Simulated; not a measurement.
System: AlGaO₃.

Calculation: relaxed lattice of one prototype by several density functionals, zero stress, symmetry kept, spin-unpolarised plane waves.

- prototype: corundum host
- atoms in cell: 10
- periodic directions: 3

Predict the volume per atom by functional. The cases: PBEsol; r2SCAN; PBE.

r2SCAN gives 9.059 Å³, PBEsol 9.125 Å³ and PBE 9.397 Å³.

```json
{"functional": "PBEsol", "volume per atom (Å³)": "9.125", "lattice constant a (Å)": "4.884", "lattice constant c (Å)": "13.253"}
{"functional": "r2SCAN", "volume per atom (Å³)": "9.059", "lattice constant a (Å)": "4.868", "lattice constant c (Å)": "13.241"}
{"functional": "PBE", "volume per atom (Å³)": "9.397", "lattice constant a (Å)": "4.929", "lattice constant c (Å)": "13.400"}
```

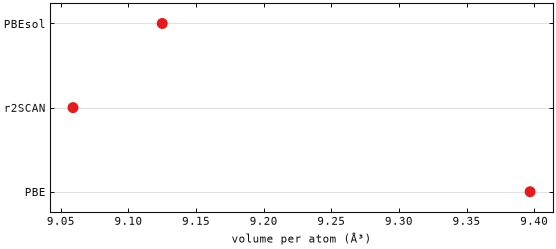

Cost: 3 timed runs behind this (inputs of 10 atoms) took 22 to 39 s of wall time each, on 4 threads of Arm Neoverse V1. The machines were shared, and the program was a development build.
